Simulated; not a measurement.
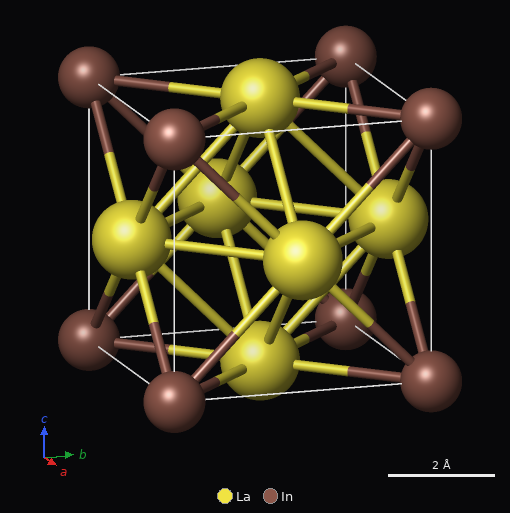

Ball-and-stick representation of a periodic structure, projected slightly off an axis. The parallelepiped is the conventional unit cell.

Size of the cell: a = 5.142 Å, b = 5.142 Å, c = 5.142 Å, α = 90.00°, β = 90.00°, γ = 90.00°.

### Read off the composition.

La₃In. The cell holds 3 La, 1 In, counting shared atoms by their share.

### State the space group and its number.

Pm-3m (No. 221), with La on 3c and In on 1a.

### Identify the structure type.

Cu₃Au (L1₂) type.

### How do the bonded atoms link up through the crystal?

The bonds build a three-dimensional framework.

The structure was taken from a structure type known for this compound. The cell was then strained or its atoms displaced on purpose. The program was used for an electronic-structure calculation on it.

Timing: the PBE single point with spin-orbit coupling behind this (4 atoms in its input) needed 32 s (wall time) on 4 threads of Arm Neoverse V1, with a peak memory of 1.2 GiB. The host was shared, and the program was a development build.
